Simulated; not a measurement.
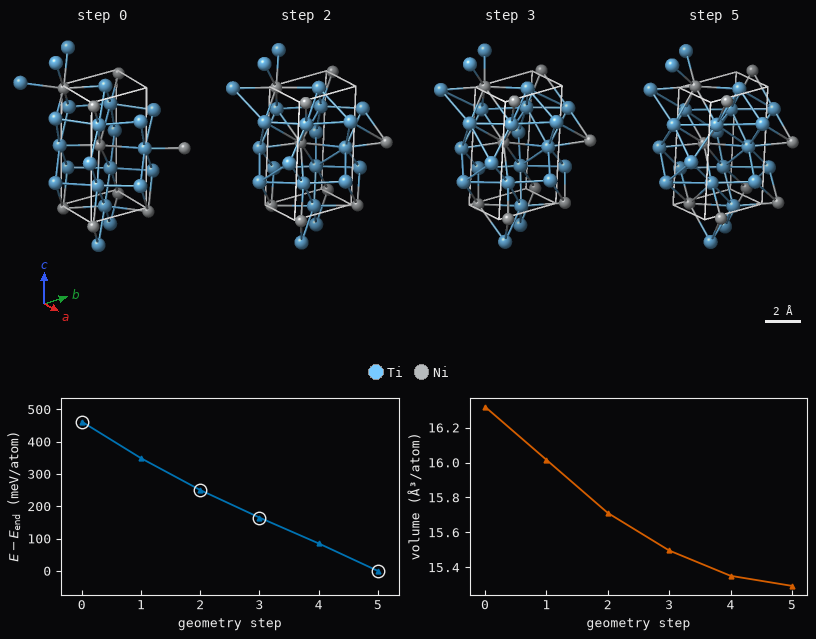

Frames of a relaxation of solid Ti3Ni (a generated structure, set up in P1) (coarse preliminary run), marked on the history of the run. A ball-and-stick model of the cell of the calculation, seen slightly off an axis.

All numbers below come from an electronic-structure code, DFT PBE, scalar-relativistic, plane waves, PAW.

Input file:
```yaml
crystal:
  lattice:
    - [-2.5134712276, 2.5419415642, 2.4703250384]
    - [2.5820488447, -2.545802738, 2.5427638293]
    - [5.1198346552, 5.1120588851, 0.0647164434]
  atoms:
    - { symbol: Ti, position: [0.7321880715, 0.2611720235, 0.2372551734] }
    - { symbol: Ti, position: [0.2140690278, 0.7769995504, 0.7778533119] }
    - { symbol: Ti, position: [0.278941467, 0.7423424966, 0.2555334851] }
    - { symbol: Ti, position: [0.78123168, 0.2545402012, 0.7504705986] }
    - { symbol: Ti, position: [0.5251030684, 0.5108172102, 0.0057905508] }
    - { symbol: Ti, position: [0.9710432438, -0.0109897263, 0.4915348755] }
    - { symbol: Ni, position: [0.4842976197, 0.4312311425, 0.5149298955] }
    - { symbol: Ni, position: [0.0131258219, 0.0338871019, -0.0333678908] }
basis:
  ecutwfc: 420
kpoints:
  mp_grid: { grid: [6, 6, 4] }
hamiltonian:
  xc: pbe
scf:
  occupations: { method: gaussian, width: 0.2 }
  lower_state_search: "off"
output:
  forces: true
  stress: true
  eigenvalues: true
relax:
  adjacent_minimum: "off"
  f_tol: 0.025
  max_steps: 60
  cell: { stress_tol: 0.25 }
```

Launched with:
```bash
dft run input.yaml --threads 1 --pin off --max-ram 2560MiB --backend cpu --events-out ev --progress --plain --runs-dir out
```

Q: What happens along the run?

A: The run was cut off at its time limit before the relaxation converged, so the last structure is only a point on the way. The largest move relative to the cell is that of Ni8, 0.94 Å roughly along [3 2 1]. Largest moves by element: Ni 0.94 Å, Ti 0.88 Å. The drawn cell changes as follows: a 4.345 → 4.106 Å (−5.5 %), b 4.429 → 4.354 Å (−1.7 %), c 7.235 → 7.085 Å (−2.1 %), α 89.3° → 86.2°, β 89.5° → 86.4°, γ 110.3° → 103.7°; the volume changes by −6.3 %. Some distances before and after: Ti2–Ti6 3.699 → 2.731 Å, Ti1–Ni8 3.547 → 2.765 Å, Ti4–Ti5 3.575 → 2.830 Å, Ti4–Ni7 3.326 → 2.601 Å. New near contacts form: Ti1–Ni8 (3.55 → 2.76 Å), Ti2–Ni7 (3.30 → 2.60 Å), Ti2–Ti6 (3.70 → 2.73 Å), Ti4–Ni7 (3.33 → 2.60 Å). Among the angles between lasting bonds that change: Ti3–Ni8–Ti4 177.0° → 135.6°, Ti3–Ti5–Ti4 178.4° → 137.7°, Ti1–Ti6–Ti2 172.4° → 134.8°. The space group stays P1 (No. 1). After 5 geometry steps the energy has fallen by 462 meV per atom. The largest force component goes from 2.3 to 0.77 eV/Å. The pressure goes from 2.65 to 2.60 GPa. The run took 9.7 min on 1 thread of Arm Neoverse V2, with other jobs on the host, peak memory 0.74 GiB. From step 0 to 2: Ti6 moves most (0.40 Å), volume −3.7 %, energy −212 meV per atom. From step 2 to 3: Ni8 moves most (0.20 Å), volume −1.4 %, energy −85.2 meV per atom. From step 3 to 5: Ti and Ni atoms move most (0.41 Å), volume −1.3 %, energy −165 meV per atom.
